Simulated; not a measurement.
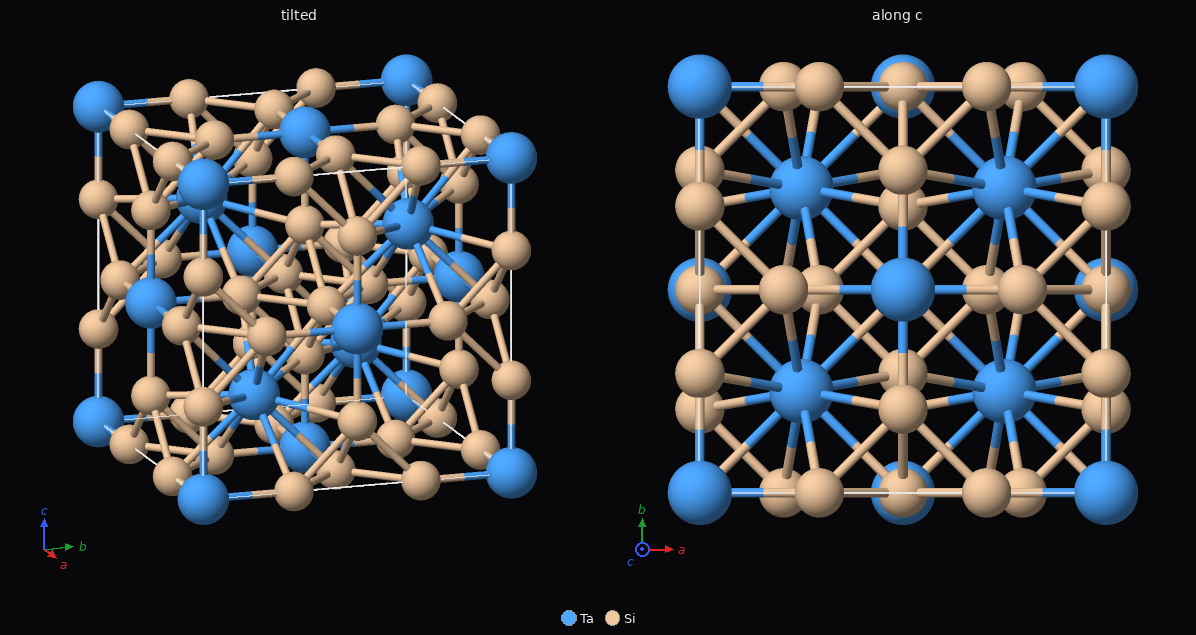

Ball-and-stick model, viewed slightly off an axis and along the c axis. The lines enclose the conventional unit cell; boundary atoms appear with their images. Cell: a = 8.36 Å, b = 8.36 Å, c = 8.36 Å, α = 90.00°, β = 90.00°, γ = 90.00°.

Provenance: a random cell made by a generator, so it need not be a real form of the compound. Earlier steps of the study may have refined or changed the cell and positions. It went into a calculation with the program.

Q: Notes on the structure:

A: The formula is TaSi$_{3}$. Symmetry: F-43m (No. 216), face-centred cubic lattice. There are 32 atoms in the cell: 8 Ta, 24 Si. The Si atoms are each bonded to four Si and three Ta (about 2.4 Å to Si, 2.5 to 3.0 Å to Ta). Ta takes two kinds of site: 4a with six Si in an octahedral arrangement at about 2.5 Å; 4d with twelve Si at about 3.0 Å. Some metal-metal contacts may not be counted. The bonds build a three-dimensional framework.

Level of theory and settings: DFT PBE, scalar-relativistic, plane waves, PAW, wavefunction cutoff 420 eV, k-points about 0.16 Å⁻¹ apart, Gaussian smearing of 0.1 eV, no spin polarisation.

Q: Is the electronic structure metallic or gapped?

A: No gap: in this calculation bands cross the Fermi level.

Q: What Bader charges do the atoms carry?

A: Ta +0.58 to +1.12 e; Si -0.28 e.

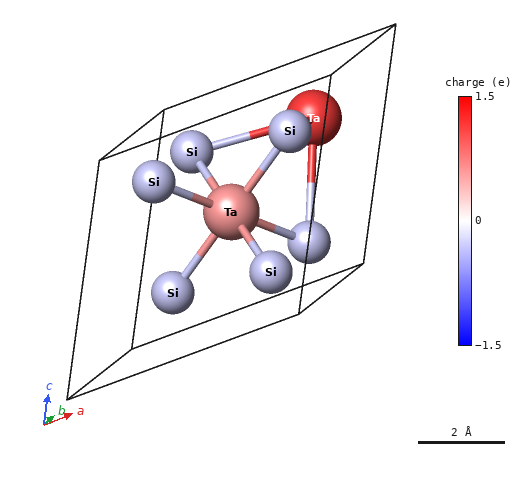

The atoms coloured by those charges. The run's cell of 8 atoms is drawn, so axes and origin can differ from the first picture.

Q: Does this geometry sit at a stationary point of the energy?

A: Yes. All forces vanish to within 0.01 eV/Å. The pressure is 0.0 GPa, close to zero.

Run time: the PBE single point behind this (8 atoms in its input) needed 82 s of wall time on one thread of Intel Xeon 6975P-C (Granite Rapids), with a peak memory of 0.63 GiB. Command: `dft run input.yaml --threads 1 --pin off --max-ram 2560MiB --backend cpu --events-out ev --progress --plain --runs-dir out`. The host was shared, and the program was a development build.
